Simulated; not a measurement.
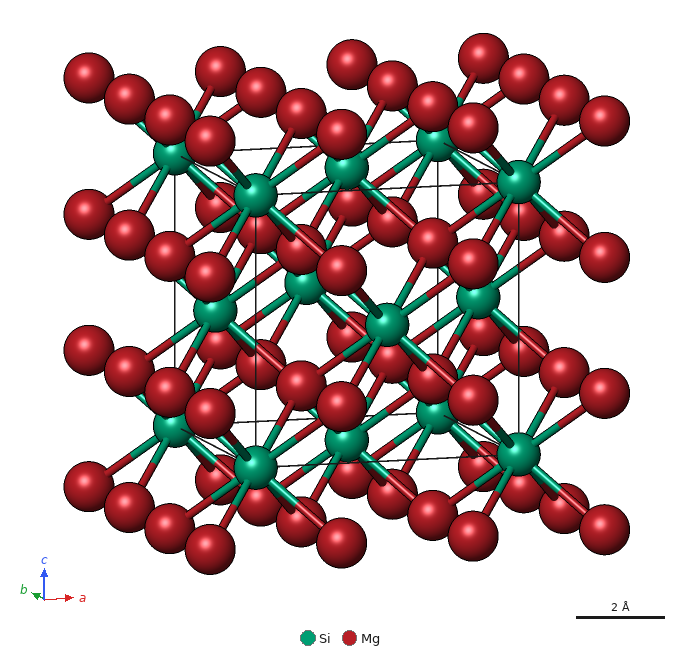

The image is a ball-and-stick drawing of a crystal, viewed slightly off an axis. One drawn cell (a repeat of the simulation cell) is framed, with atoms on its boundary repeated. Outside the box, the atoms bonded to those within are drawn.

Mg$_{2}$Si, a = 6.338 Å, b = 6.338 Å, c = 6.338 Å, α = 90.00°, β = 90.00°, γ = 89.43°. Strictly the space group is Immm (No. 71, within 0.01 Å). It is a distorted form of a face-centred cubic structure, space group Fm-3m (No. 225) within 0.25 Å: antifluorite. The cell started as a structure type filled with these elements by a generator (whether the compound takes this form wasn't checked). The cell was then strained or its atoms displaced on purpose. It was run through an electronic-structure code as a DFT input.

This one geometry was computed with an electronic-structure code (DFT, plane waves, PAW) at three levels of theory: r2SCAN, PBE and HSE06. It was relaxed with r2SCAN and then strained.

Question: How does the band gap change with the level of theory?

Answer: PBE: a gap of 0.16 eV, indirect; r2SCAN: a gap of 0.40 eV, indirect; HSE06: a gap of 0.52 eV, indirect.

Question: Collect the results in a table.

Answer:
| level | cutoff (eV) | k-mesh of the run's cell | gap (eV) | pressure (GPa) |
| --- | --- | --- | --- | --- |
| r2SCAN | 500 | 8×8×8 | 0.40 | 0.0 |
| PBE | 420 | 8×8×8 | 0.16 | 0.7 |
| HSE06 | 420 | 6×6×6 | 0.52 | 0.0 |

Gaps are taken on the k-mesh, the band path or extra points of each run.

Wall time of the runs with 3 atoms in the input: PBE single point, 2.9 s; r2SCAN single point, 6.5 s; HSE06 single point, 1.8 min. They ran on 2 threads (processor not recorded). Each time covers all that its run computed. The program was a development build.
